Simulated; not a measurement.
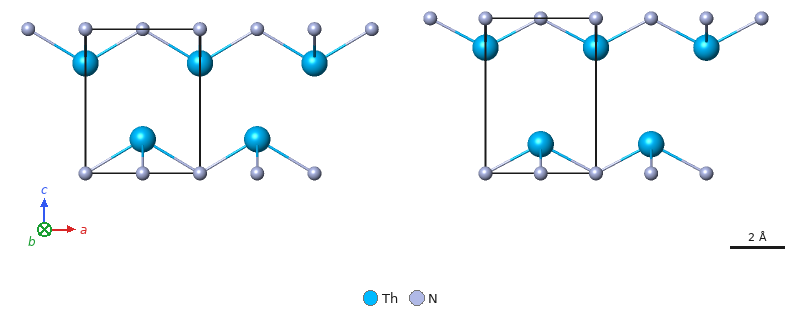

Two geometries of a crystal of ThN (built on the PbO type) (coarse preliminary run), drawn at one scale. One is the start of a relaxation, the other its converged end. Style: polyhedral. Shown: the cell of the calculation, repeated 2 × 1 × 1 with one cell outlined, along the b axis.

Level of theory: DFT PBEsol, scalar-relativistic, plane waves, PAW. (plane-wave cutoff 420 eV; k-point mesh 4 × 4 × 4; occupations gaussian; smearing width 0.05 eV; no spin polarisation; cell relaxed at fixed volume; force threshold 0.04 eV/Å; at most 40 steps)

**Which of the two is the end point?**

The right one is the relaxed one. The largest moves relative to the cell, 0.28 Å, are those of Th atoms. N stays in place. The drawn cell changes at constant volume: a = b 4.262 → 4.112 Å (−3.5 %), c 5.371 → 5.771 Å (+7.5 %). Some distances before and after: N–Th 2.482 → 2.326 Å. Among the angles between lasting bonds that change: N–Th–N 118.3° → 124.2°, Th–N–Th 118.3° → 124.2°, N–Th–N 74.8° → 77.3°. The space group stays P4/nmm (No. 129). Over 6 accepted moves (8 points after the start) the energy falls by 389 meV per atom. Largest force component: 4.8 eV/Å at the start, 0.0069 eV/Å at the end. The pressure goes from −14.59 to 1.07 GPa. At 2 points the geometry stayed and the basis and grid were re-selected for the new cell (energy shift of 1.4 meV per atom at most each time).

Time and hardware: a run of the PBEsol fixed-volume relaxation behind this (4 atoms in its input) needed 12 s of wall time on 4 threads of Arm Neoverse V1. Launch command: `dft run input.yaml --threads 4 --pin off --max-ram 4096MiB --backend cpu --events-out ev --progress --plain --runs-dir out`. The host was shared, and the program was a development build.
